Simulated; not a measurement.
# Calculations on F$_{33}$Li$_{31}$

### Relaxation

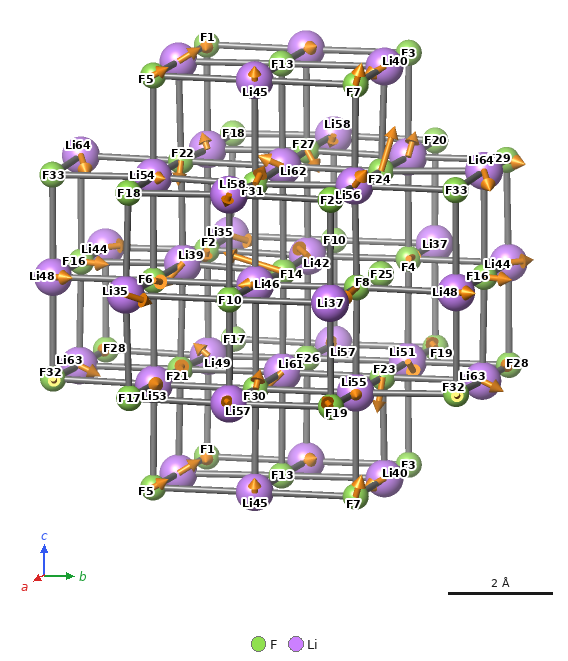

This is a relaxation of a defect cell of composition F$_{33}$Li$_{31}$ (cell charge +1). The starting structure is drawn; orange arrows show the displacements, magnified 10 times.

A ball-and-stick model of the atoms within 5.0 Å of the atom that moves most (axes of the cell of the calculation), seen slightly off an axis.

Theory: DFT, PBEsol, PAW, plane waves. Set-up: plane-wave cutoff 420 eV; k-point mesh 1 × 1 × 1; mesh shifted by (0.25, 0.25, 0.25); collinear spin; atoms relaxed in a fixed cell; force threshold 0.03 eV/Å; at most 80 steps.

Which element moves most?

Answer. Fluorine: up to 0.13 Å, against 0.07 Å for lithium.

What happened in the run?

Answer. The largest move is that of an F atom, 0.13 Å along [0 −3 1]. By element the largest moves are F 0.13 Å, Li 0.07 Å. The lattice vectors keep their values. Near-neighbour distances that change, for instance: F–Li 2.028 → 1.921 Å, F–Li 2.085 → 1.994 Å, F–Li 2.003 → 1.921 Å, F–Li 1.953 → 2.030 Å. Among the angles between lasting bonds that change: Li–F–Li 86.6° → 91.6°, F–Li–F 88.2° → 93.0°, F–Li–F 92.1° → 87.3°. After 3 geometry steps the energy has fallen by 0.488 eV per cell of the calculation. Largest force component: 1.1 eV/Å at the start, 0.0068 eV/Å at the end. Cost: 36 s on 7 threads of Arm Neoverse-V2, peak memory 1.6 GiB.

Limits of the set-up: the periodic images lie only 8.0 Å apart, so the values are limited by the cell's size; the cell is charged, on a uniform background, and energies carry no finite-size correction.

### Relaxation

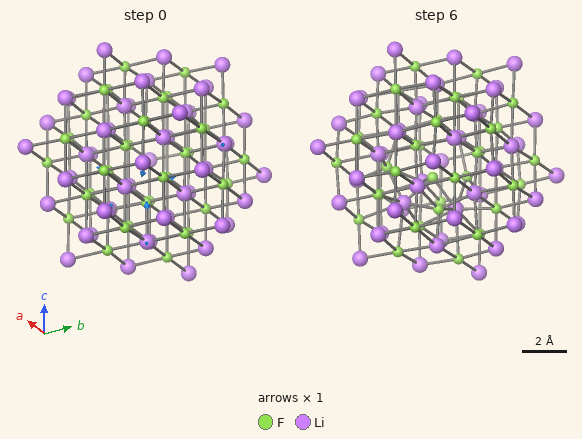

The structure of a defect cell of composition F33Li31 (cell charge −2) before (left) and after (right) a relaxation, at one scale. The blue arrows give the displacements, at their true length.

The picture is a ball-and-stick view of the atoms within 5.8 Å of the atom that moves most (axes of the cell of the calculation (origin shifted)), seen from a free direction.

All numbers below come from an electronic-structure code, DFT, PBEsol, PAW, plane waves. (plane-wave cutoff 420 eV; k-point mesh 1 × 1 × 1; mesh shifted by (0.25, 0.25, 0.25); no spin polarisation; atoms relaxed in a fixed cell; force threshold 0.03 eV/Å; at most 80 steps)

Question: What changed between the two?

Answer: An F atom moves most: 0.84 Å along [−1 −1 −1]. By element the largest moves are F 0.84 Å, Li 0.41 Å. The cell doesn't change. Among the contacts that change: F–Li 2.809 → 1.805 Å, F–Li 2.004 → 2.383 Å, F–Li 2.016 → 2.372 Å, F–Li 2.003 → 2.355 Å. New near contacts form, among them: F–Li (2.79 → 1.81 Å), F–Li (2.81 → 1.81 Å). Among the angles between lasting bonds that change: F–Li–F 90.0° → 134.3°, F–Li–F 89.9° → 133.4°, F–Li–F 91.2° → 134.4°. Over 6 geometry steps the energy falls by 7.118 eV per cell of the calculation. Largest force component: 5.6 eV/Å at the start, 0.0052 eV/Å at the end.

Limits of the set-up: the periodic images lie only 8.0 Å apart, so the values are limited by the cell's size; the cell is charged, on a uniform background, and energies carry no finite-size correction.

### Defect

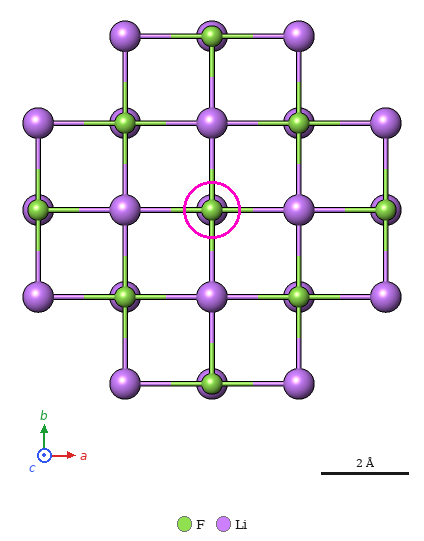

Perfect LiF. The picture is a ball-and-stick view of the atoms within 5.4 Å of one point, in a slice 5.0 Å thick across the line of sight, seen along the c axis.

These are results of DFT, PBEsol, PAW, plane waves, not measurements. (plane-wave cutoff 420 eV; k-point mesh 1 × 1 × 1; mesh shifted by (0.25, 0.25, 0.25); collinear spin) Fermi-Dirac smearing of 0.01 eV. A uniform background neutralises the charged cell. The axes drawn are those of the host's conventional cell.

A lithium atom is replaced by fluorine at the ringed place, in charge state −1. The supercell has 64 sites, and the atoms are relaxed at the host's cell.

### How do the neighbours respond?

In the host the Li atom has 6 F at 2.00 Å; the F atom ends with 1 Li at 1.82 Å, 2 F at 1.95 to 1.96 Å. Of the host's atoms, a fluorine atom moves furthest from its site, by 0.53 Å. The F atom itself moves about 1.18 Å from where it was put, the exact value depending on how a shift of the host is counted. The cell's net moment is 1.00 μB.

The relaxed defect, seen from the same direction:

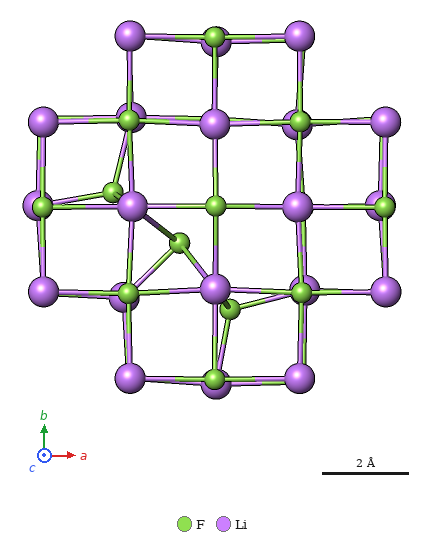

Limits of the set-up: the periodic images lie only 8.0 Å apart, so the values are limited by the cell's size; the cell is charged, on a uniform background, and energies carry no finite-size correction.

### Defect

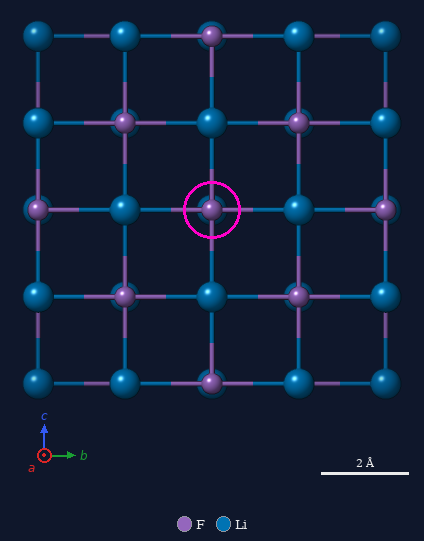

Perfect LiF. Style: ball-and-stick. Shown: the atoms within 6.0 Å of one point, in a slice 5.0 Å thick across the line of sight, along the a axis.

All numbers below come from DFT, PBEsol, PAW, plane waves. (plane-wave cutoff 420 eV; k-point mesh 1 × 1 × 1; mesh shifted by (0.25, 0.25, 0.25); no spin polarisation) Fermi-Dirac smearing of 0.01 eV. A uniform background neutralises the charged cell. The axes drawn are those of the host's conventional cell.

A lithium atom is replaced by fluorine at the ringed place, in charge state −2. The supercell has 64 sites, and the atoms are relaxed at the host's cell.

### How do the neighbours respond?

In the host the Li atom has 6 F at 2.00 Å; the F atom ends with 3 Li at 1.81 Å. Of the host's atoms, a fluorine atom moves furthest from its site, by 0.56 Å. The F atom itself moves about 0.88 Å from where it was put, the exact value depending on how a shift of the host is counted.

The relaxed defect, seen from the same direction:

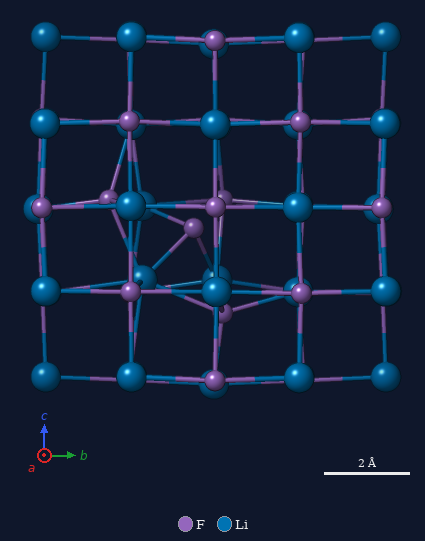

Limits of the set-up: the periodic images lie only 8.0 Å apart, so the values are limited by the cell's size; the cell is charged, on a uniform background, and energies carry no finite-size correction.
